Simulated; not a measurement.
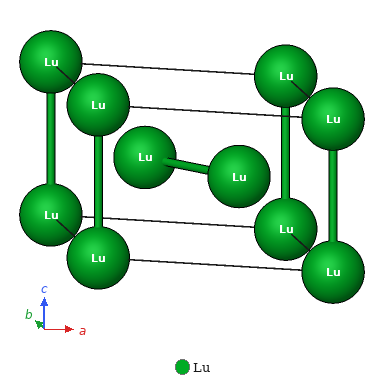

System: Lu, space group P6/mmm (No. 191). The picture shows the conventional cell.

Structure:
```
CELL_PARAMETERS angstrom
5.52753 0.00000 0.00000
-2.76377 4.78698 0.00000
0.00000 0.00000 3.45840
ATOMIC_POSITIONS crystal
Lu 0.00000 0.00000 0.00000
Lu 0.33333 0.66667 0.50000
Lu 0.66667 0.33333 0.50000
```

Calculation: plane-wave DFT, scalar-relativistic PAW made under PBE with cores redone for the functional, no dispersion; the given relaxed cell is scaled uniformly, energy at zero smearing counts from the unscaled cell, pressure at the given Fermi-Dirac smearing is positive in compression. Level: RPBE, no spin polarisation.

wave cutoff 420 eV; smearing width 0.1 eV; k mesh 8×8×10.

V(given) is 30.50 Å³/atom.

What does the calculation give for the energy change per atom and pressure against V/V(given)? The V/V(given) takes the values 0.88, 0.92, 0.96, 1.00, 1.04, 1.08, 1.12.

A third-order Birch–Murnaghan fit gives V0 = 30.42 Å³/atom, B0 = 41 GPa and B′ = 3.2. The energy change per atom is 64.07 meV at V/V(given) 0.88 and 49.80 meV at 1.12; the lowest computed point is at V/V(given) 1.00 (0.00 meV), in a single well. The pressure falls from 6.38 GPa at V/V(given) 0.88 to −3.81 GPa at 1.12, and changes sign near 1.00.

| V/V(given) | energy change per atom (meV) | pressure (GPa) |
| --- | --- | --- |
| 0.88 | 64.07 | 6.38 |
| 0.92 | 26.21 | 3.87 |
| 0.96 | 5.76 | 1.77 |
| 1.00 | 0.00 | 0.00 |
| 1.04 | 6.67 | −1.49 |
| 1.08 | 23.82 | −2.75 |
| 1.12 | 49.80 | −3.81 |

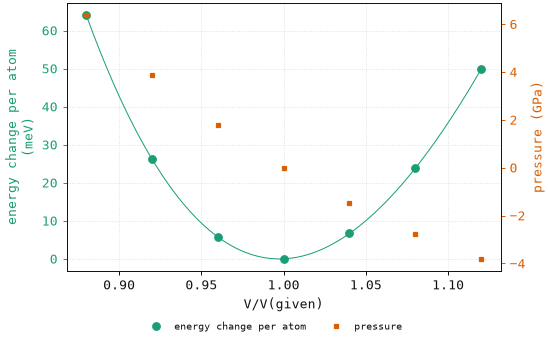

Cost: 7 timed runs behind this (RPBE equation of state; inputs of 3 atoms) took 9.5 to 15 s of wall time each (median 11 s), on 2 threads of Arm Neoverse V2. The hosts were shared, and the program was a development build.
